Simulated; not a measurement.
**Ir: 5 runs along one coordinate**

System: Ir (2 atoms in the cell).
Method: DFT, revPBE, plane waves (420 eV) with PAW, scalar-relativistic, no spin polarisation.

The 5 runs differ only in the geometry, by an even scaling of the cell at fixed fractional positions.

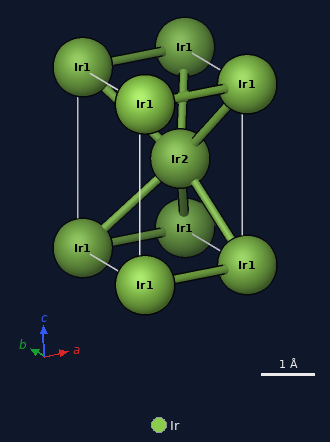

Figure 1. The structure of run 3 (ball-and-stick view of the reduced cell, seen slightly off an axis; atoms are numbered from 1 in the order of the input).

### Input of run 3
```yaml
crystal:
  lattice:
    - [-2.4669819668, 2.1173589785, 1.3034759642]
    - [2.1173589785, -2.4669819668, 1.3034759642]
    - [2.8241762316, 2.8241762316, -1.9438111077]
  atoms:
    - { symbol: Ir, position: [0.9772476323, 0.0227523677, 1.0] }
    - { symbol: Ir, position: [0.7727523677, 0.2272476323, 0.5] }
hamiltonian:
  xc: revpbe
  pseudopotentials:
    kind: paw
    paw:
      Ir: "pseudopotentials/Ir.paw"
basis:
  ecutwfc: 420
  fft_grid_basis: typed
kpoints:
  mp_grid: { grid: [17, 17, 10], shift: [0, 0, 0] }
magnetization:
  spin_polarized: false
scf:
  occupations: { method: fermi_dirac, width: 0.1 }
  lower_state_search: "off"
output:
  stress: true
```

Run 4 differs from it as follows:
```diff
-    - [-2.4669819668, 2.1173589785, 1.3034759642]
-    - [2.1173589785, -2.4669819668, 1.3034759642]
-    - [2.8241762316, 2.8241762316, -1.9438111077]
+    - [-2.5336892199, 2.1746124174, 1.3387219864]
+    - [2.1746124174, -2.5336892199, 1.3387219864]
+    - [2.9005420264, 2.9005420264, -1.9963718079]
```

### Results, with one run withheld

```csv
run,volume per atom (Å³),"free energy per atom, from the lowest run given (meV)",pressure (GPa)
1,14.042,237.16,49.70
2,14.680,81.99,29.03
3,15.318,0.00,12.78
4,16.595,?,?
5,17.871,135.63,−23.84
```

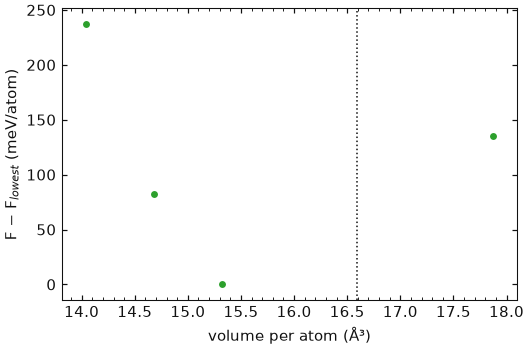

Figure 2. Free energy per atom of the runs given; the dotted line marks run 4.

What should run 4 give?

A quadratic polynomial in V^(−2/3) (the Birch–Murnaghan form), fitted to the 4 runs given, misses them by at most 1.24 meV per atom. With x = V^(−2/3) − 0.16176 Å⁻², it reads F = −5.0825 + 10995 x + 1.2998e+06 x² (meV per atom). At run 4 it gives −9.29 meV per atom, and the run itself gives −3.80. The slope of the fit gives a pressure −dF/dV of −9.84 GPa there, and the run prints −9.99 GPa. The two needn't agree exactly: the fit is approximate, and the printed stress carries an error of its own. The fit has its minimum at 15.994 Å³ per atom, where V d²F/dV² gives 287 GPa. Cell shape and fractional positions are held, so this is the stiffness under even scaling; the relaxed bulk modulus wasn't computed.

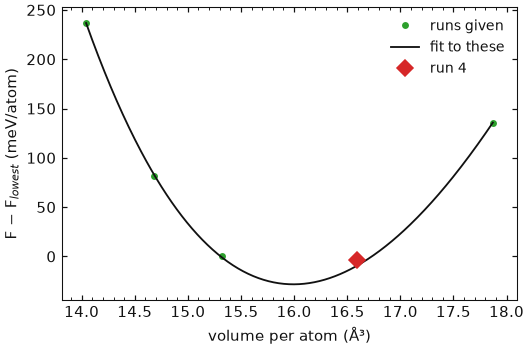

Figure 3. The fit and the withheld run.

### Output, shortened to warnings, some set-up lines, iterations and results (run 4)
```
Basis set: ecut = 420 eV, 643 PW (Γ)
Symmetry: 4 space group operations
k-points: 774 of 2890
Initial density: superposition of atomic densities (neutral atoms: chi_scale 0, normalization atom), corrected by the library's trained network
[...]
SCF iter   1: F=—  HF=-23888.891875 eV  |F-HF|=—  |Δ(HF+E_count)|=         —  Δρ=1.00e-2  dr2=9.76e-3  ethr=1.77e-3  ⟨swp⟩=4.3  Hψ=61129  notcnv=0
SCF iter   2: F=—  HF=-23888.895114 eV  |F-HF|=—  |Δ(HF+E_count)|=   3.24e-3  Δρ=5.85e-3  dr2=3.55e-3  ethr=2.87e-5  ⟨swp⟩=2.4  Hψ=28491  notcnv=0
SCF iter   3: F=—  HF=-23888.896443 eV  |F-HF|=—  |Δ(HF+E_count)|=   1.33e-3  Δρ=4.57e-4  dr2=3.34e-5  ethr=1.04e-5  ⟨swp⟩=2.4  Hψ=21758  notcnv=0
SCF iter   4: F=—  HF=-23888.896446 eV  |F-HF|=—  |Δ(HF+E_count)|=   3.31e-6  Δρ=8.33e-5  dr2=1.17e-6  ethr=9.83e-8  ⟨swp⟩=2.1  Hψ=23614  notcnv=0
SCF iter   5: F=-23888.896446 eV  HF=-23888.896446 eV  |F-HF|=4.88e-8  |Δ(HF+E_count)|=   4.22e-7  Δρ=2.00e-5  dr2=6.01e-8  ethr=3.43e-9  ⟨swp⟩=2.5  Hψ=24455  notcnv=0
SCF iter   6: F=-23888.896446 eV  HF=-23888.896446 eV  |F-HF|=1.55e-9  |Δ(HF+E_count)|=   5.34e-8  Δρ=3.39e-6  dr2=2.13e-9  ethr=1.77e-10  ⟨swp⟩=2.6  Hψ=55599  notcnv=0
SCF 1 converged in 6 iterations: F = -23888.896446 eV  dr2 = 2.13e-9
SCF converged after 6 iterations
Free energy (F): -23888.896446 eV
Harris-Foulkes:  -23888.896446 eV  (|F-HF|=1.55e-9)
Internal energy: -23888.822811 eV  (E = F + TS)
E sigma→0 (E₀):  -23888.859628 eV
Entropy (-TS):   -0.073636 eV (-36.818 meV/atom)
Fermi energy:    20.857746 eV
--- Per-component energies (eV) ---
  E_band       = -305.088323
  E_kinetic    = 1240.362573
  E_local      = -2607.490966  (includes V_loc(G=0)·N_el)
  E_nonlocal   = 145.347453
  E_hartree    = 987.687680
  E_xc         = -533.414445
  E_vxc        = -596.120469  (∫ρ·V_xc dr)
  E_paw        = -18465.640986  (= ΣΔE_a)
  E_vpaw       = -462.561812  (= ΣTr[D̂ρ^β])
  E_aug_tail   = 0.000125  (compensation charges beyond the density's cutoff)
  E_ewald      = -4655.627855
  E_core_change = -0.046389  (= ΣΔE_core)
  E_smearing   = -0.073636  (= −TS)
  E_closure    = -0.000000  (closes the sum)
  Σ components = -23888.896446   (vs F -23888.896446, Δ=0.00e0)
--- Stress (GPa, compression-positive) ---
       -9.850444      -0.955578      -0.085075
       -0.955578      -9.850444      -0.085075
       -0.085075      -0.085075     -10.262374
  P = ⅓ Tr σ = -9.9878 GPa (-99.878 kbar)
```

Notes: Spin–orbit coupling is left out, which matters for Ir.

Time and hardware: 5 timed runs behind this (revPBE equation of state; inputs of 2 atoms) took 9.2 to 12 s of wall time each (median 9.7 s), on 2 threads (processor not recorded). The program was a development build.
